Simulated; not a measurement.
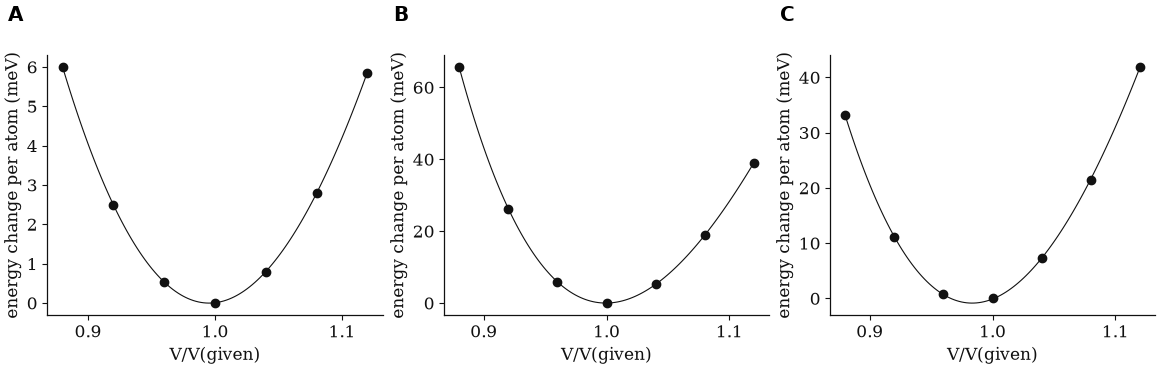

Each panel shows the energy change per atom against V/V(given) for one of these solids: Ag, Fd-3m (No. 227), 28.3 Å³/atom; La, Fm-3m (No. 225), 37.4 Å³/atom; Na, Fd-3m (No. 227), 55.5 Å³/atom.

Calculation: plane-wave DFT, scalar-relativistic PAW made under PBE with cores redone for the functional, no dispersion; the given relaxed cell is scaled uniformly, energy at zero smearing counts from the unscaled cell, pressure at the given Fermi-Dirac smearing is positive in compression. Level: r2SCAN, no spin polarisation.

Match the panels to the solids.

Answer. A is Na (energy change per atom from 0.00 meV to 5.99 meV, V0 55.26 Å³/atom, B0 2.39 GPa); B is Ag (energy change per atom from 0.00 meV to 65.59 meV, V0 28.28 Å³/atom, B0 39.2 GPa); C is La (energy change per atom from 0.00 meV to 41.83 meV, V0 36.79 Å³/atom, B0 23 GPa).

Time and hardware: 21 timed runs behind this (r2SCAN equation of state) took 5.3 to 14 s of wall time each (median 8.8 s), on one thread of Intel Xeon Platinum 8259CL (Skylake/Cascade Lake). The hosts were shared with other jobs. The program was a development build.
